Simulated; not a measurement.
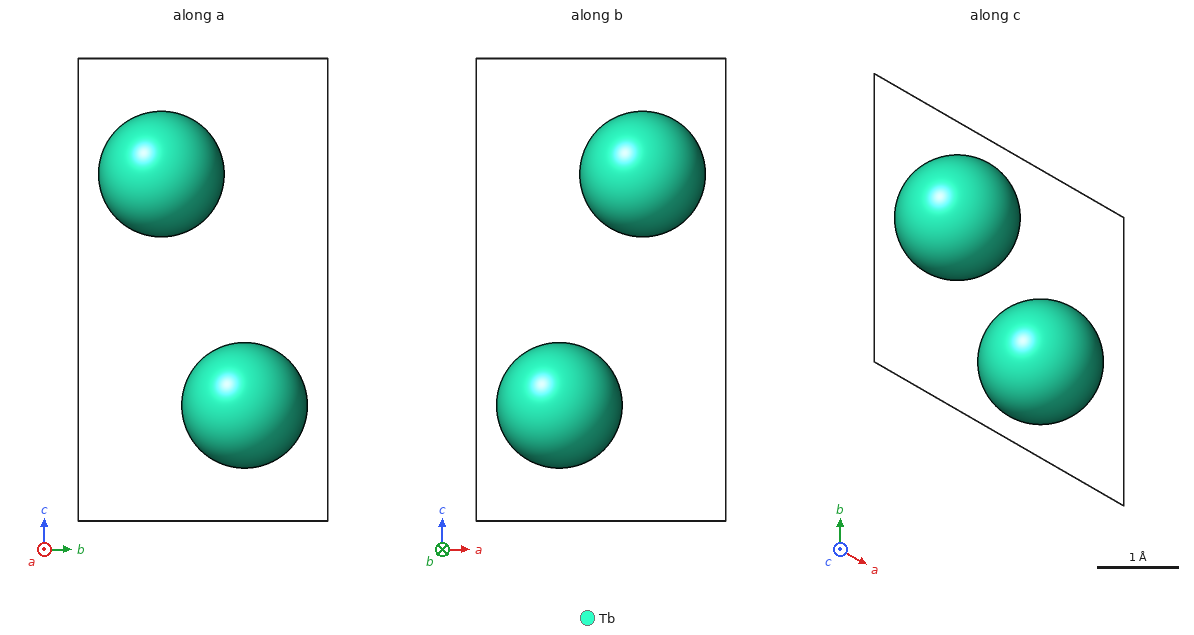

Figure: spheres-only view along the a axis, along the b axis and along the c axis. The wireframe shows the conventional unit cell.

Lattice parameters: a = 3.595 Å, b = 3.595 Å, c = 5.770 Å, α = 90.00°, β = 90.00°, γ = 120.00°.

Transcribe the picture into a table of Wyckoff sites.

Space group P6_3/mmc (No. 194).
| atom | site | x | y | z |
| --- | --- | --- | --- | --- |
| Tb | 2c | 0.3333 | 0.6667 | 0.2500 |

It goes back to a structure type filled with this element by a generator (whether the element takes this form wasn't checked). Relaxation method: DFT, PBE, PAW with the program's default frozen-core files, scalar-relativistic.

Time and hardware: the run behind this (2 atoms in its input) took 4 min on one thread (processor not recorded). The program was a development build.
